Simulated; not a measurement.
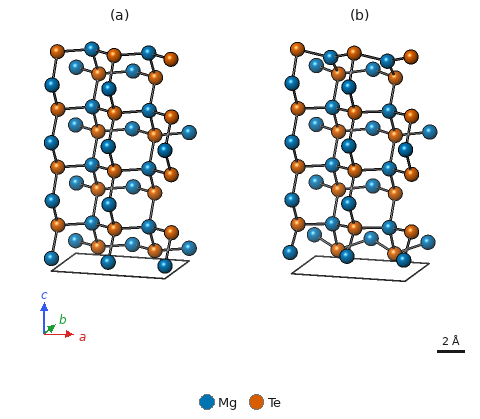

The structure of a slab of composition Mg8Te8 before (left) and after (right) a relaxation, at one scale.

Style: ball-and-stick. Shown: the 2 × 1 repeat of the cell, outlined in the plane, without the vacuum (origin shifted), slightly off an axis.

Method: DFT, PBEsol, PAW, plane waves. Set-up: plane-wave cutoff 420 eV; k-point mesh 6 × 4 × 1; no spin polarisation; atoms relaxed in a fixed cell; force threshold 0.03 eV/Å; at most 80 steps.

Describe what moved and what it gained.

Answer. The energy falls by 0.724 eV per cell of the calculation in 4 geometry steps. Largest force component: 0.6 eV/Å at the start, 0.028 eV/Å at the end. The atom that moves furthest relative to the structure's centre is a Mg atom (0.69 Å at 36° to the normal (−c side)). By element the largest moves are Mg 0.69 Å, Te 0.23 Å. The cell stays as it was. Some distances before and after: Mg–Te 2.814 → 2.745 Å, Mg–Te 2.792 → 2.725 Å, Mg–Te 2.733 → 2.799 Å, Mg–Te 2.846 → 2.796 Å. Bond angles that change, for instance: Mg–Te–Mg 109.5° → 90.2°, Mg–Te–Mg 108.2° → 90.2°, Mg–Te–Mg 108.6° → 94.4°. The run took 5.1 s on 1 × NVIDIA GB200 with 8 threads of Arm Neoverse-V2, peak memory 2 GiB.
